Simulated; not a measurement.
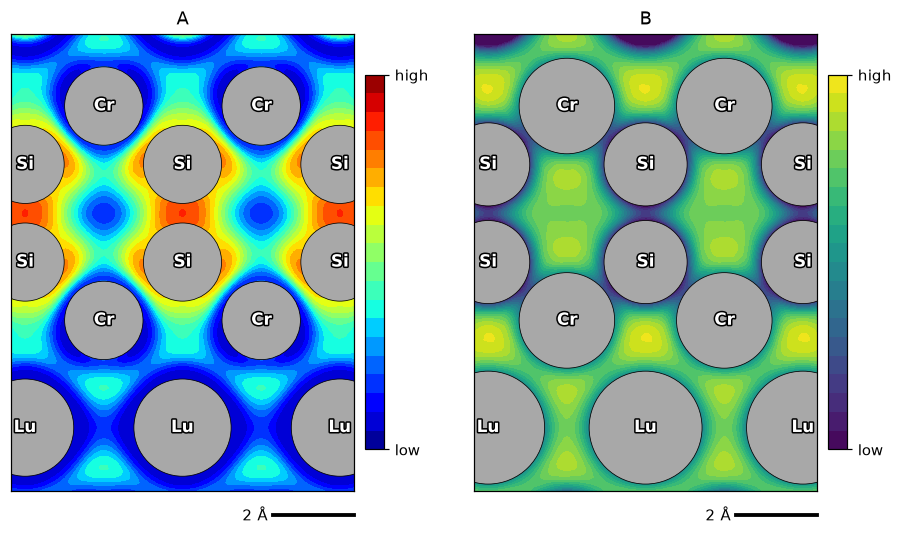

LuCr2Si2: 2 fields on the (010) plane of the conventional cell, with unlabelled colour scales. Grey discs cover the atomic cores.

Space group I4/mmm; built by placing these elements on a known structure type; computed pressure about −10 GPa in this cell; computed without spin polarisation.

All numbers below come from DFT, PAW plane waves, r2SCAN.

Q: Match the panels to the quantities (electron localisation function and electrostatic potential energy of an electron).

A: Panel A: electron localisation function. Panel B: electrostatic potential energy of an electron (low next to the atoms, rising into the space between them). From the grid: Si–Si (2.42 Å): the ELF peaks at about 0.85 between the atoms. Cr–Si (2.43 Å): the ELF peaks at about 0.70 in the valence shell of Si, 0.9 Å from its nucleus, and is about 0.45 at the midpoint.

The run behind this (5 atoms in its input) took 2.1 min of wall time on one thread (processor not recorded). The program was a development build.
